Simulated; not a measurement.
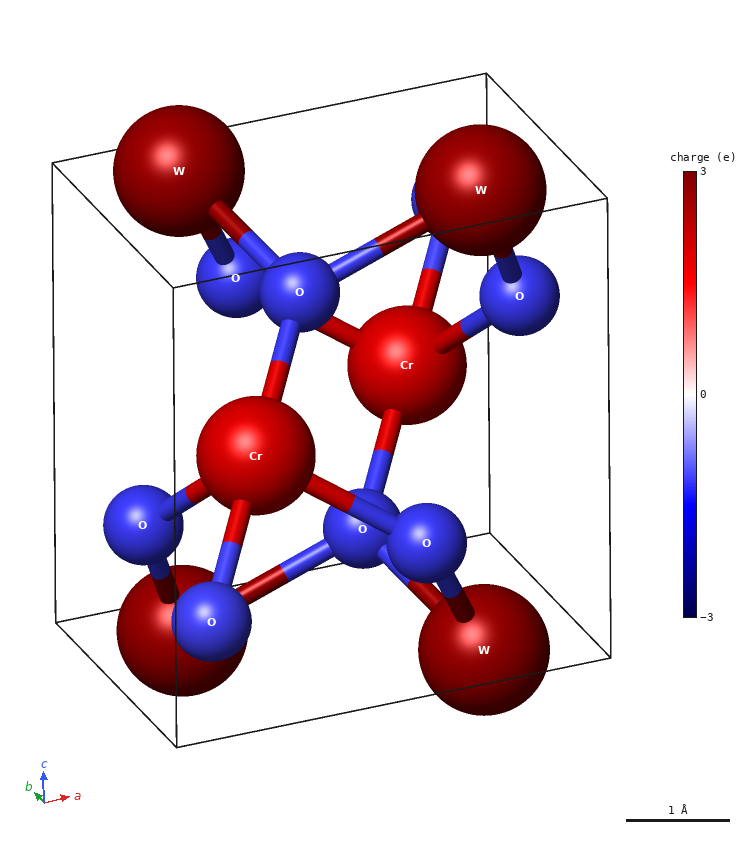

The crystal in a ball-and-stick representation, seen slightly off an axis. The edges of the simulation cell are marked. The atoms of this CrWO4 cell are coloured by their Bader charge.

The calculation used an electronic-structure code, DFT, PAW plane waves, PBE+U, with a plane-wave cutoff of 420 eV, a 4×4×4 k-point grid, cold smearing of 0.045 eV, U_eff = 2.02 eV on Cr d, collinear spins. The state is antiferromagnetic. The pressure of the cell is 19 GPa.

### Describe the charge distribution among the elements.

Most positive: W; most negative: O. Charges: about Cr +1.9 e; W +2.6 e; O -1.1 e.

The geometry is that of a generated cell, made by putting these elements into a known structure type (the compound may or may not exist in this form), without relaxation. It was the input of a calculation with the program.

At this level of theory the cell isn't at rest (compressed, at 19 GPa and force components up to 0.9 eV/Å), so its distances can differ from those at equilibrium, the more so the softer the solid, and its magnetic state may change on relaxation.

The run behind this (12 atoms in its input) needed 96 s on 2 threads of Intel Xeon Platinum 8559C (Emerald Rapids). The command was `dft run input.yaml --threads 2 --pin off --max-ram 5120MiB --backend cpu --events-out ev --progress --plain --runs-dir out`. The host was shared with other jobs. The program was a development build.
